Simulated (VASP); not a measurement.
Geometry relaxation of Rh (part 2 of 3)

The same run, continued: Rh (Im-3m, 1 atom in the cell); Kohn-Sham DFT of a periodic cell, PBE, VASP PAW PBE potentials, recommended, no spin polarisation (VASP 6.6.1); cutoff 600 eV, 16×16×16 k-mesh, fermi-dirac of 0.05 eV. The structure was built on a prototype by a generator; it need not be a known phase. It belongs to a series of runs on one base structure; here: cell and atoms relaxed from a first guess.

Geometry of the input (Å; fractional positions):
```
-1.4472  1.4472  1.4472
1.4472  -1.4472  1.4472
1.4472  1.4472  -1.4472
Rh 0.0000  0.0000  0.0000
```

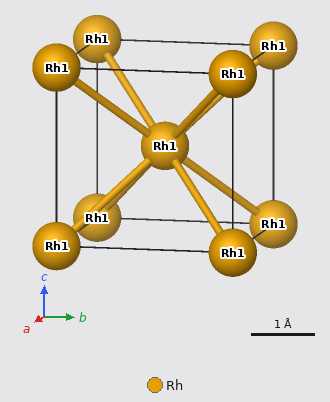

*The input geometry (ball-and-stick view of the cell 2 times as large as that of the calculation, set on its symmetry axes, seen slightly off an axis; atoms are numbered from 1 in the order of the input).*

## Parts of OUTCAR, continued
```
 k-point     2 :       0.0625    0.0000    0.0000
  band No.  band energies     occupation
      1     -40.7664      2.00000
      2     -40.7632      2.00000
      3     -40.7614      2.00000
      4       0.0956      2.00000
      5       3.2480      2.00000
      6       3.2785      2.00000
      7       3.3387      2.00000
      8       4.4143      1.97154
      9       4.4476      1.94537
     10      21.3255      0.00000
     11      21.5474      0.00000

 k-point     3 :       0.1250    0.0000    0.0000
  band No.  band energies     occupation
      1     -40.7788      2.00000
      2     -40.7681      2.00000
      3     -40.7613      2.00000
      4       0.4051      2.00000
      5       3.1686      2.00000
      6       3.2834      2.00000
      7       3.5218      2.00000
      8       4.3410      1.99336
      9       4.4543      1.93778
     10      20.3305      0.00000
     11      21.2682      0.00000

 k-point     4 :       0.1875    0.0000    0.0000
  band No.  band energies     occupation
      1     -40.7973      2.00000
      2     -40.7747      2.00000
      3     -40.7611      2.00000
      4       0.8775      2.00000
      5       3.0528      2.00000
      6       3.3015      2.00000
      7       3.8098      2.00000
      8       4.2757      1.99820
      9       4.4671      1.92039
     10      18.5434      0.00000
     11      20.5312      0.00000

 k-point     5 :       0.2500    0.0000    0.0000
  band No.  band energies     occupation
      1     -40.8189      2.00000
      2     -40.7829      2.00000
      3     -40.7609      2.00000
      4       1.4002      2.00000
      5       2.9201      2.00000
      6       3.4250      2.00000
      7       4.1737      1.99977
      8       4.2591      1.99871
      9       4.4862      1.88553
     10      16.4505      0.00000
     11      19.6173      0.00000

 [... the levels of 18 k-points are left out ...]

 k-point    24 :       0.2500    0.1875    0.0000
  band No.  band energies     occupation
      1     -40.8513      2.00000
      2     -40.8001      2.00000
      3     -40.7707      2.00000
      4       2.2493      2.00000
      5       2.8528      2.00000
      6       3.3423      2.00000
      7       4.2463      1.99900
      8       4.6123      1.13877
      9       5.9916      0.00000
     10      13.6640      0.00000
     11      15.2824      0.00000

 [... further k-points ...]

------------------------ aborting loop because EDIFF is reached ----------------------------------------

  FORCE on cell =-STRESS in cart. coord.  units (eV):
  Direction    XX          YY          ZZ          XY          YZ          ZX
  --------------------------------------------------------------------------------------
  -------------------------------------------------------------------------------------
  Total       -4.6031899     -4.6031899     -4.6031899     -0.0000000      0.0000000     -0.0000000
  in kB     -321.5511964   -321.5511964   -321.5511964     -0.0000000      0.0000000     -0.0000000
  external PRESSURE =    -321.5511964 kB  Pullay stress =       0.0000000 kB

 VOLUME and BASIS-vectors are now :
 -----------------------------------------------------------------------------
  energy-cutoff  :      600.00
  volume of cell :       22.94
      direct lattice vectors                 reciprocal lattice vectors
    -1.789862974  1.789862974  1.789862974     0.000000000  0.279350994  0.279350994
     1.789862974 -1.789862974  1.789862974     0.279350994  0.000000000  0.279350994
     1.789862974  1.789862974 -1.789862974     0.279350994  0.279350994  0.000000000

 POSITION                                       TOTAL-FORCE (eV/Angst)
 -----------------------------------------------------------------------------------
      1.78986     -1.78986      1.78986        -0.000000      0.000000     -0.000000
 -----------------------------------------------------------------------------------
    total drift:                                0.000000     -0.000000      0.000000

  FREE ENERGIE OF THE ION-ELECTRON SYSTEM (eV)
  ---------------------------------------------------
  free  energy   TOTEN  =        -5.5313372100 eV

  energy  without entropy=       -5.4913508691  energy(sigma->0) =       -5.51134404

--------------------------------------- Ionic step        3  -------------------------------------------

 number of electron      15.0000008 magnetization

------------------------ aborting loop because EDIFF is reached ----------------------------------------

  FORCE on cell =-STRESS in cart. coord.  units (eV):
  Direction    XX          YY          ZZ          XY          YZ          ZX
  --------------------------------------------------------------------------------------
  -------------------------------------------------------------------------------------
  Total       -0.6761014     -0.6761014     -0.6761014      0.0000000      0.0000000      0.0000000
  in kB      -72.2755138    -72.2755138    -72.2755138      0.0000000      0.0000000      0.0000000
  external PRESSURE =     -72.2755138 kB  Pullay stress =       0.0000000 kB

 VOLUME and BASIS-vectors are now :
 -----------------------------------------------------------------------------
  energy-cutoff  :      600.00
  volume of cell :       14.99
      direct lattice vectors                 reciprocal lattice vectors
    -1.553187008  1.553187008  1.553187008     0.000000000  0.321918737  0.321918737
     1.553187008 -1.553187008  1.553187008     0.321918737  0.000000000  0.321918737
     1.553187008  1.553187008 -1.553187008     0.321918737  0.321918737  0.000000000

 POSITION                                       TOTAL-FORCE (eV/Angst)
 -----------------------------------------------------------------------------------
      1.55319      1.55319     -1.55319        -0.000000     -0.000000     -0.000000
 -----------------------------------------------------------------------------------
    total drift:                                0.000000     -0.000000      0.000000

  FREE ENERGIE OF THE ION-ELECTRON SYSTEM (eV)
  ---------------------------------------------------
  free  energy   TOTEN  =        -6.8976432617 eV

  energy  without entropy=       -6.8732827507  energy(sigma->0) =       -6.88546301

--------------------------------------- Ionic step        4  -------------------------------------------

 number of electron      15.0000007 magnetization

------------------------ aborting loop because EDIFF is reached ----------------------------------------

  FORCE on cell =-STRESS in cart. coord.  units (eV):
  Direction    XX          YY          ZZ          XY          YZ          ZX
  --------------------------------------------------------------------------------------
  -------------------------------------------------------------------------------------
  Total       -0.2051193     -0.2051193     -0.2051193      0.0000000      0.0000000     -0.0000000
  in kB      -22.4800531    -22.4800531    -22.4800531      0.0000000      0.0000000     -0.0000000
  external PRESSURE =     -22.4800531 kB  Pullay stress =       0.0000000 kB

 VOLUME and BASIS-vectors are now :
 -----------------------------------------------------------------------------
  energy-cutoff  :      600.00
  volume of cell :       14.62
      direct lattice vectors                 reciprocal lattice vectors
    -1.540351912  1.540351912  1.540351912     0.000000000  0.324601149  0.324601149
     1.540351912 -1.540351912  1.540351912     0.324601149  0.000000000  0.324601149
     1.540351912  1.540351912 -1.540351912     0.324601149  0.324601149  0.000000000

 POSITION                                       TOTAL-FORCE (eV/Angst)
 -----------------------------------------------------------------------------------
     -0.00000      0.00000      0.00000         0.000000     -0.000000     -0.000000
 -----------------------------------------------------------------------------------
    total drift:                                0.000000     -0.000000      0.000000

  FREE ENERGIE OF THE ION-ELECTRON SYSTEM (eV)
  ---------------------------------------------------
  free  energy   TOTEN  =        -6.9089480488 eV

  energy  without entropy=       -6.8852723748  energy(sigma->0) =       -6.89711021

--------------------------------------- Ionic step        5  -------------------------------------------

 number of electron      15.0000005 magnetization

------------------------ aborting loop because EDIFF is reached ----------------------------------------

  FORCE on cell =-STRESS in cart. coord.  units (eV):
  Direction    XX          YY          ZZ          XY          YZ          ZX
  --------------------------------------------------------------------------------------
  -------------------------------------------------------------------------------------
  Total        0.0102762      0.0102762      0.0102762     -0.0000000      0.0000000      0.0000000
  in kB        1.1380728      1.1380728      1.1380728     -0.0000000      0.0000000      0.0000000
  external PRESSURE =       1.1380728 kB  Pullay stress =       0.0000000 kB

 VOLUME and BASIS-vectors are now :
 -----------------------------------------------------------------------------
  energy-cutoff  :      600.00
  volume of cell :       14.47
      direct lattice vectors                 reciprocal lattice vectors
    -1.534986264  1.534986264  1.534986264     0.000000000  0.325735814  0.325735814
     1.534986264 -1.534986264  1.534986264     0.325735814  0.000000000  0.325735814
     1.534986264  1.534986264 -1.534986264     0.325735814  0.325735814  0.000000000

 POSITION                                       TOTAL-FORCE (eV/Angst)
 -----------------------------------------------------------------------------------
     -0.00000      0.00000      0.00000        -0.000000      0.000000     -0.000000
 -----------------------------------------------------------------------------------
    total drift:                                0.000000     -0.000000     -0.000000

  FREE ENERGIE OF THE ION-ELECTRON SYSTEM (eV)
  ---------------------------------------------------
  free  energy   TOTEN  =        -6.9099908741 eV

  energy  without entropy=       -6.8865968546  energy(sigma->0) =       -6.89829386

--------------------------------------- Ionic step        6  -------------------------------------------

 number of electron      15.0000006 magnetization

------------------------ aborting loop because EDIFF is reached ----------------------------------------

  FORCE on cell =-STRESS in cart. coord.  units (eV):
  Direction    XX          YY          ZZ          XY          YZ          ZX
  --------------------------------------------------------------------------------------
  -------------------------------------------------------------------------------------
  Total       -0.0605860     -0.0605860     -0.0605860      0.0000000      0.0000000     -0.0000000
  in kB       -6.6868215     -6.6868215     -6.6868215      0.0000000      0.0000000     -0.0000000
  external PRESSURE =      -6.6868215 kB  Pullay stress =       0.0000000 kB

 VOLUME and BASIS-vectors are now :
 -----------------------------------------------------------------------------
  energy-cutoff  :      600.00
  volume of cell :       14.52
      direct lattice vectors                 reciprocal lattice vectors
    -1.536742657  1.536742657  1.536742657     0.000000000  0.325363520  0.325363520
     1.536742657 -1.536742657  1.536742657     0.325363520  0.000000000  0.325363520
     1.536742657  1.536742657 -1.536742657     0.325363520  0.325363520  0.000000000

 POSITION                                       TOTAL-FORCE (eV/Angst)
 -----------------------------------------------------------------------------------
     -0.00000      0.00000      0.00000         0.000000      0.000000     -0.000000
 -----------------------------------------------------------------------------------
    total drift:                                0.000000     -0.000000      0.000000

  FREE ENERGIE OF THE ION-ELECTRON SYSTEM (eV)
  ---------------------------------------------------
  free  energy   TOTEN  =        -6.9098987763 eV

  energy  without entropy=       -6.8864121186  energy(sigma->0) =       -6.89815545

--------------------------------------- Ionic step        7  -------------------------------------------

 number of electron      15.0000003 magnetization

------------------------ aborting loop because EDIFF is reached ----------------------------------------

  FORCE on cell =-STRESS in cart. coord.  units (eV):
  Direction    XX          YY          ZZ          XY          YZ          ZX
  --------------------------------------------------------------------------------------
  -------------------------------------------------------------------------------------
  Total        0.0963364      0.0963364      0.0963364      0.0000000     -0.0000000      0.0000000
  in kB       10.7124097     10.7124097     10.7124097      0.0000000     -0.0000000      0.0000000
  external PRESSURE =      10.7124097 kB  Pullay stress =       0.0000000 kB

 VOLUME and BASIS-vectors are now :
 -----------------------------------------------------------------------------
  energy-cutoff  :      600.00
  volume of cell :       14.41
      direct lattice vectors                 reciprocal lattice vectors
    -1.532914535  1.532914535  1.532914535     0.000000000  0.326176045  0.326176045
     1.532914535 -1.532914535  1.532914535     0.326176045  0.000000000  0.326176045
     1.532914535  1.532914535 -1.532914535     0.326176045  0.326176045  0.000000000

 POSITION                                       TOTAL-FORCE (eV/Angst)
 -----------------------------------------------------------------------------------
      0.00000      0.00000     -0.00000         0.000000      0.000000      0.000000
 -----------------------------------------------------------------------------------
    total drift:                                0.000000     -0.000000      0.000000

  FREE ENERGIE OF THE ION-ELECTRON SYSTEM (eV)
  ---------------------------------------------------
  free  energy   TOTEN  =        -6.9097794781 eV

  energy  without entropy=       -6.8864935103  energy(sigma->0) =       -6.89813649

--------------------------------------- Ionic step        8  -------------------------------------------

 number of electron      15.0000005 magnetization

 Free energy of the ion-electron system (eV)
  ---------------------------------------------------
  ext. energy  EPLUGINS =         0.00000000
  ---------------------------------------------------
  free energy    TOTEN  =        -6.90999236 eV

  energy without entropy =       -6.88658637  energy(sigma->0) =       -6.89828936

 E-fermi :  10.8141     XC(G=0): -13.6845     alpha+bet :-17.8460

 val. band max:       10.8090465061   @ k =   0.2500   0.2500   0.0625
 cond. band min:      10.8171698994   @ k =  -0.4375   0.5000   0.3750
 fundamental gap:      0.0081233932
 Fermi energy:        10.8141052510

 k-point     1 :       0.0000    0.0000    0.0000
  band No.  band energies     occupation
      1     -35.1502      2.00000
      2     -35.1502      2.00000
      3     -35.1502      2.00000
      4       3.4111      2.00000
      5       8.0790      2.00000
      6       8.0790      2.00000
      7       8.0790      2.00000
      8      10.4034      1.99946
      9      10.4034      1.99946
     10      29.2615      0.00000
     11      29.2615      0.00000

 k-point     2 :       0.0625    0.0000    0.0000
  band No.  band energies     occupation
      1     -35.1749      2.00000
      2     -35.1585      2.00000
      3     -35.1502      2.00000
      4       3.5699      2.00000
      5       8.0163      2.00000
      6       8.0783      2.00000
      7       8.2034      2.00000
      8      10.3254      1.99989
      9      10.4077      1.99941
     10      29.3089      0.00000
     11      29.3194      0.00000

 k-point     3 :       0.1250    0.0000    0.0000
  band No.  band energies     occupation
      1     -35.2448      2.00000
      2     -35.1818      2.00000
      3     -35.1502      2.00000
      4       4.0216      2.00000
      5       7.8418      2.00000
      6       8.0687      2.00000
      7       8.5684      2.00000
      8      10.1519      2.00000
      9      10.4233      1.99919
     10      29.2340      0.00000
     11      29.3555      0.00000

 k-point     4 :       0.1875    0.0000    0.0000
  band No.  band energies     occupation
      1     -35.3483      2.00000
      2     -35.2165      2.00000
      3     -35.1501      2.00000
      4       4.6703      2.00000
      5       7.5917      2.00000
      6       8.0723      2.00000
      7       9.1478      2.00000
      8      10.0178      2.00000
      9      10.4556      1.99846
     10      28.4881      0.00000
     11      29.0033      0.00000

 k-point     5 :       0.2500    0.0000    0.0000
  band No.  band energies     occupation
      1     -35.4688      2.00000
      2     -35.2573      2.00000
      3     -35.1500      2.00000
      4       5.2752      2.00000
      5       7.3116      2.00000
      6       8.2860      2.00000
      7       9.8931      2.00000
      8      10.0146      2.00000
      9      10.5081      1.99562
     10      26.8241      0.00000
     11      28.1317      0.00000

 [... the levels of 18 k-points are left out ...]

 k-point    24 :       0.2500    0.1875    0.0000
  band No.  band energies     occupation
      1     -35.6406      2.00000
      2     -35.3552      2.00000
      3     -35.2027      2.00000
      4       6.1894      2.00000
      5       7.1123      2.00000
      6       8.1255      2.00000
      7       9.9939      2.00000
      8      10.8416      0.73217
      9      13.0765      0.00000
     10      23.6555      0.00000
     11      25.1517      0.00000

 [... further k-points ...]

------------------------ aborting loop because EDIFF is reached ----------------------------------------

  FORCE on cell =-STRESS in cart. coord.  units (eV):
  Direction    XX          YY          ZZ          XY          YZ          ZX
  --------------------------------------------------------------------------------------
  -------------------------------------------------------------------------------------
  Total        0.0028856      0.0028856      0.0028856     -0.0000000     -0.0000000      0.0000000
  in kB        0.3194395      0.3194395      0.3194395     -0.0000000     -0.0000000      0.0000000
  external PRESSURE =       0.3194395 kB  Pullay stress =       0.0000000 kB

 VOLUME and BASIS-vectors are now :
 -----------------------------------------------------------------------------
  energy-cutoff  :      600.00
  volume of cell :       14.47
      direct lattice vectors                 reciprocal lattice vectors
    -1.535197303  1.535197303  1.535197303     0.000000000  0.325691036  0.325691036
     1.535197303 -1.535197303  1.535197303     0.325691036  0.000000000  0.325691036
     1.535197303  1.535197303 -1.535197303     0.325691036  0.325691036  0.000000000

 POSITION                                       TOTAL-FORCE (eV/Angst)
 -----------------------------------------------------------------------------------
      0.00000      0.00000     -0.00000        -0.000000     -0.000000      0.000000
 -----------------------------------------------------------------------------------
    total drift:                                0.000000     -0.000000      0.000000

  FREE ENERGIE OF THE ION-ELECTRON SYSTEM (eV)
  ---------------------------------------------------
  free  energy   TOTEN  =        -6.9099923598 eV

  energy  without entropy=       -6.8865863702  energy(sigma->0) =       -6.89828936

 reached required accuracy - stopping structural energy minimisation
```

## CONTCAR
```
Rh
   1.00000000000000
    -1.5351973030763033    1.5351973030763033    1.5351973030763033
     1.5351973030763033   -1.5351973030763033    1.5351973030763033
     1.5351973030763033    1.5351973030763033   -1.5351973030763033
  Rh
     1
Direct
     0.0000000000000000    0.0000000000000000    0.0000000000000000

  0.00000000E+00  0.00000000E+00  0.00000000E+00
```

The PBE cell relaxation behind this needed 43 s (wall time) on one MPI rank of Intel Xeon 6975P-C (Granite Rapids). Launch command: `mpirun -np 1 vasp_std > vasp.out`. The host was shared with other jobs.
